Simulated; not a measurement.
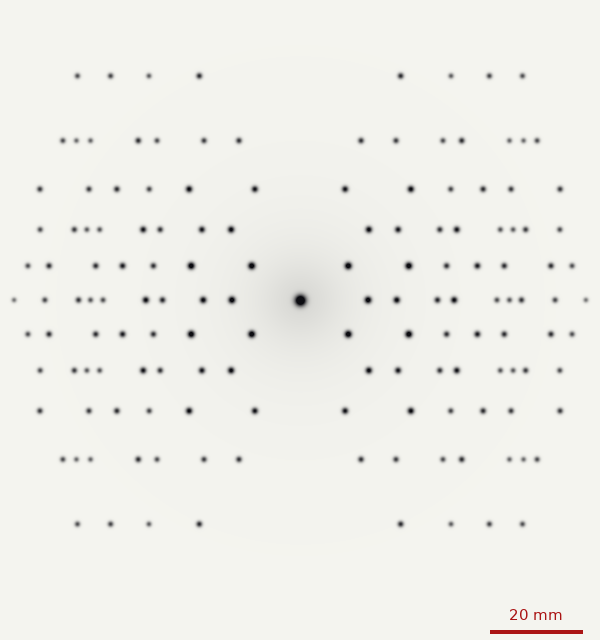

Simulated X-ray rotation photograph: Mo Kα radiation (λ = 0.7107 Å), cylindrical film of radius 57.3 mm unrolled, rotation axis vertical and normal to the beam, kinematic intensities without Lorentz or polarisation factors, the film spanning ±63° about the beam; spots down to d = 0.68 Å.

Q: Measure the layer lines and find the identity period along the axis.

A: The first layer line lies 7.5 mm from the equator, so tan ν = 0.131, sin ν = 0.130 and the period is λ/sin ν = 5.45 Å. Further lines follow at 15.5, 24.3, 35.0, 49.2 mm.

The crystal is Ca, space group Fm-3m (No. 225), a = 5.455 Å. Structure: the end point of a relaxation with DFT PBEsol, scalar-relativistic, plane waves, PAW; the starting structure was generated, so it need not be a known form of this composition.

Q: About which axis was it rotated?

A: About [001] (or an equivalent direction), whose length in the conventional cell is 5.455 Å.

The PBEsol cell relaxation behind this took 2.4 min (wall time) on one thread (processor not recorded). The program was a development build.
